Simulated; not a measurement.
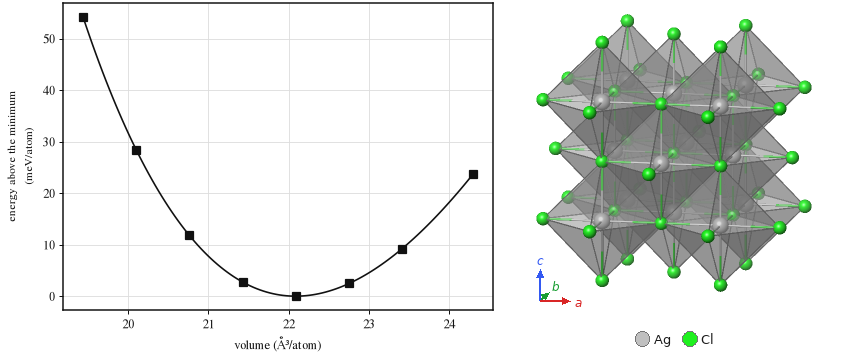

The figure shows the energy above the minimum against volume for AgCl, space group Fm-3m (No. 225) (cell built by us, not taken from a database). The conventional cell is drawn beside the plot.

Starting cell:
```yaml
crystal:
  lattice:
    - [0.00000, 2.80589, 2.80589]
    - [2.80589, 0.00000, 2.80589]
    - [2.80589, 2.80589, 0.00000]
  atoms:
    - { symbol: Ag, position: [0.00000, 0.00000, 0.00000] }
    - { symbol: Cl, position: [0.50000, 0.50000, 0.50000] }
```

Method: third-order Birch-Murnaghan fit to density functional energies at scaled volumes of the given relaxed cell, shape and atoms relaxed at each volume (as far as symmetry leaves them free); energies count from the fitted minimum; plane waves with PAW datasets, Γ-centred k mesh. Level: PBE, no spin polarisation.

- wave cutoff: 420 eV
- k mesh: 8×8×8
- occupations: Gaussian
- smearing width: 0.02 eV

From this curve and the settings, what does the calculation give for the pressure and gap on the k mesh at the same points?

The pressure falls from 7.49 GPa at volume 19.440 Å³/atom to −3.11 GPa at 24.300 Å³/atom, and changes sign near 22.09 Å³/atom. The gap on the k mesh stays open and runs from 0.909 eV at volume 19.440 Å³/atom to 0.977 eV at 24.300 Å³/atom, with its least value, 0.905 eV, at 20.103 Å³/atom.

```
volume (Å³/atom)  pressure (GPa)  gap on the k mesh (eV)
          19.440            7.49                   0.909
          20.103            5.06                   0.905
          20.765            3.04                   0.906
          21.428            1.38                   0.913
          22.091           -0.01                   0.923
          22.754           -1.15                   0.936
          23.416           -2.10                   0.952
          24.300           -3.11                   0.977
```

Wall-clock times with 2 atoms in the input, where recorded: PBE single point (7 runs), 2.3 to 3.7 s each; PBE cell relaxation, 9 s. They ran on one thread of Intel Xeon at 2.5 GHz (Skylake/Cascade Lake). Launch command: `dft run input.yaml --threads 1 --pin off --max-ram 2560MiB --backend cpu --events-out ev --progress --plain --runs-dir out`. Each time covers all that its run computed. The hosts were shared with other jobs. The program was a development build.
